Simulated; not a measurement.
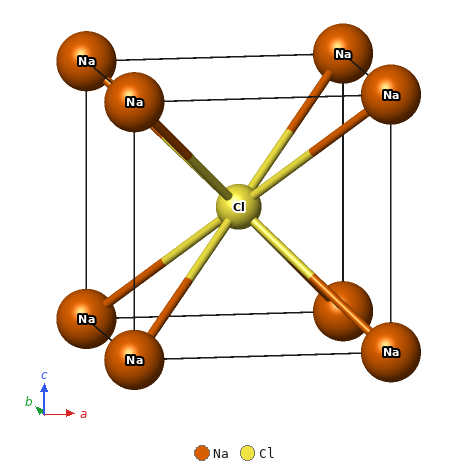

The image is a ball-and-stick drawing of a crystal, viewed slightly off an axis. The edges of the conventional unit cell are marked. Cell: a = 3.69 Å, b = 3.69 Å, c = 3.69 Å, α = 90.00°, β = 90.00°, γ = 90.00°.

About the cell: it is a generated cell, made by putting these elements into a known structure type (the compound may or may not exist in this form), and it is unrelaxed. It was the input of a calculation with the program.

Caption:

Its composition is NaCl. It is primitive cubic, space group Pm-3m (No. 221). Its structure type: caesium chloride (CsCl, B2) type. Counting shared atoms by their share gives 1 Na, 1 Cl, or 2 atoms. Each Na atom is coordinated by eight Cl in a cubic arrangement at about 3.2 Å. Cl is coordinated by eight Na in a cubic arrangement at about 3.2 Å. The bonds build a three-dimensional framework.

Level of theory and settings: DFT, PAW plane waves, PBE0, a 420 eV plane-wave basis, a 3×3×3 mesh of k-points, Fermi-Dirac smearing of 0.025 eV, no spin polarisation.

Metal or not?

An insulator at this level, with a gap of 5.62 eV on the k-mesh.

What are the atomic charges by Bader's partition?

Na +0.91 e; Cl -0.91 e.

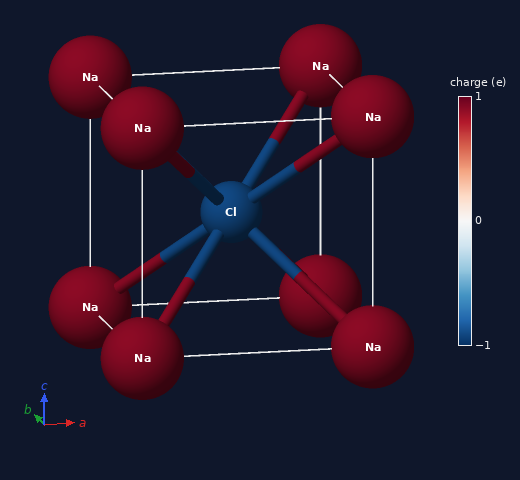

The atoms coloured by those charges. The run's cell of 2 atoms is drawn.

Can this geometry be taken as optimised?

No. All forces vanish to within 0.01 eV/Å. The pressure is -3.0 GPa, so the cell would contract.

Run time: the run behind this (2 atoms in its input) took 4.2 s of wall time on 2 threads (processor not recorded). The program was a development build.
